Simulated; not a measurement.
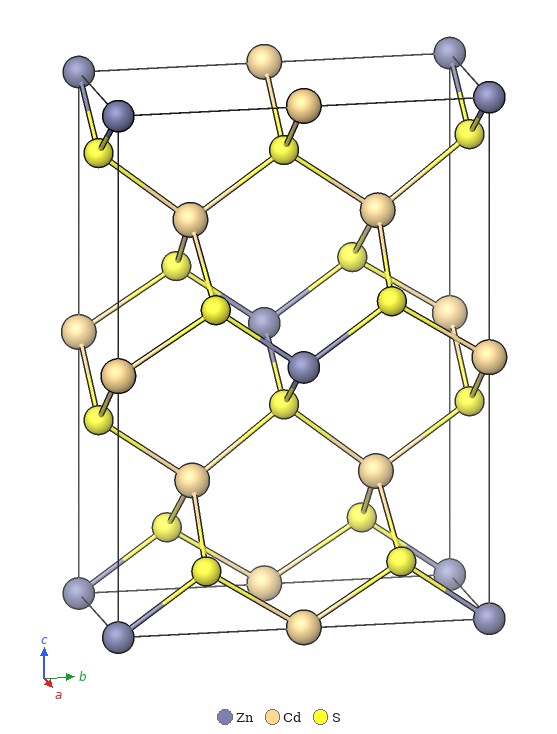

Shown here is a ball-and-stick view of the crystal, taken slightly off an axis. One conventional unit cell is framed, with atoms on its boundary repeated. Cell: a = 4.10 Å, b = 8.22 Å, c = 11.63 Å, α = 90.00°, β = 90.00°, γ = 90.00°.

The structure comes from a structure type filled with these elements by a generator (whether the compound takes this form wasn't checked). Earlier steps of the study may have refined or changed the cell and positions. A calculation with the program used it as input.

Characterise what is shown.

The compound is ZnCd3S4. The structure has Amm2 (No. 38) symmetry and a base-centred orthorhombic lattice. The cell comprises 2 formula units: 2 Zn, 6 Cd, 8 S. Each Zn has four S in a tetrahedral arrangement at about 2.4 Å. Each Cd atom is coordinated by four S in a tetrahedral arrangement at about 2.5 to 2.6 Å. S takes three kinds of site: 2b with two Zn and two Cd in a distorted tetrahedral arrangement (about 2.4 Å to Zn, 2.6 Å to Cd); 4d with three Cd and one Zn in a distorted tetrahedral arrangement (about 2.6 Å to Cd, 2.4 Å to Zn); 2b with four Cd in a tetrahedral arrangement at about 2.5 Å. The bonds build a three-dimensional framework.

Calculation details: unnamed code, DFT PBE, scalar-relativistic, plane waves, PAW; a kinetic-energy cutoff of 420 eV, k-points about 0.23 Å⁻¹ apart, Gaussian smearing of 0.02 eV, no spin polarisation.

Predict the gap.

A semiconductor at this level, with a gap of 1.13 eV, direct.

How charged are the atoms, by the Bader scheme?

Zn +0.90 e; Cd +0.85 e; S -0.86 e.

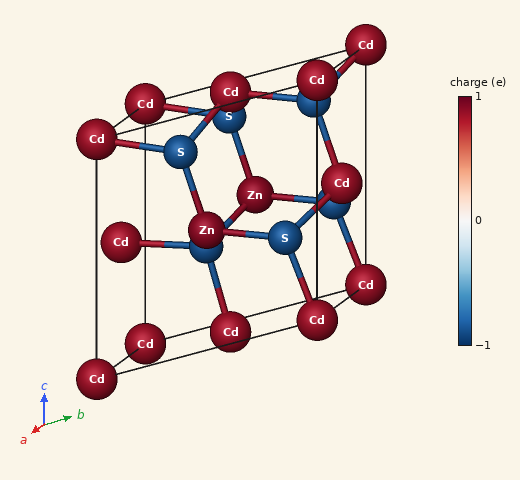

The atoms coloured by those charges. The run's cell of 8 atoms is drawn, so axes and origin can differ from the first picture.

Does this geometry sit at a stationary point of the energy?

Yes. All forces vanish to within 0.01 eV/Å. The pressure is 0.0 GPa, close to zero.

Time and hardware: the PBE single point behind this (8 atoms in its input) took 4.2 min on one thread of Intel Xeon Platinum 8488C (Sapphire Rapids), with a peak memory of 1.3 GiB. Command: `dft run input.yaml --threads 1 --pin off --max-ram 2560MiB --backend cpu --events-out ev --progress --plain --runs-dir out`. The host was shared, so the time is rough. The program was a development build.
